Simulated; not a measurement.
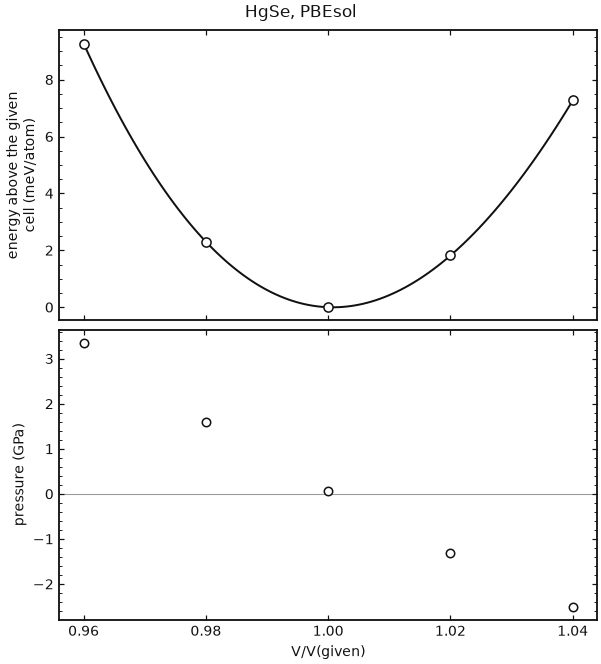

Calculation: plane-wave density functional theory, PAW datasets, Gaussian smearing 0.05 eV: equation of state, the given cell scaled in volume with shape and atoms relaxed at each volume (as far as symmetry leaves them free); third-order Birch-Murnaghan fit. Level: PBEsol, no spin polarisation.

PAW set soft_2; wave cutoff 420 eV; k mesh 10×10×10; symmetry use detected.

Cell as given: a = 4.004 Å, b = 4.004 Å, c = 4.004 Å, α = 60.00°, β = 60.00°, γ = 60.00°; 2 atoms.

**Figure.** Energy above the given cell and pressure against V/V(given) for HgSe, space group Fm-3m (No. 225) (cell built by us, not taken from a database).

V(given) is 22.70 Å³/atom.

A third-order Birch–Murnaghan fit gives V0 = 22.72 Å³/atom, B0 = 72.3 GPa and B′ = 5.3. The energy above the given cell is 9.27 meV/atom at V/V(given) 0.96 and 7.27 meV/atom at 1.04; the lowest computed point is at V/V(given) 1.00 (0.00 meV/atom), and no other minimum shows among the points. The pressure falls from 3.353 GPa at V/V(given) 0.96 to −2.504 GPa at 1.04, and changes sign near 1.00. The solid is metallic at every point.

Timing: 5 of the runs behind this (PBEsol single point; inputs of 2 atoms) took 1.4 to 5 s of wall time each (median 1.4 s), on 4 threads (processor not recorded). The program was a development build.
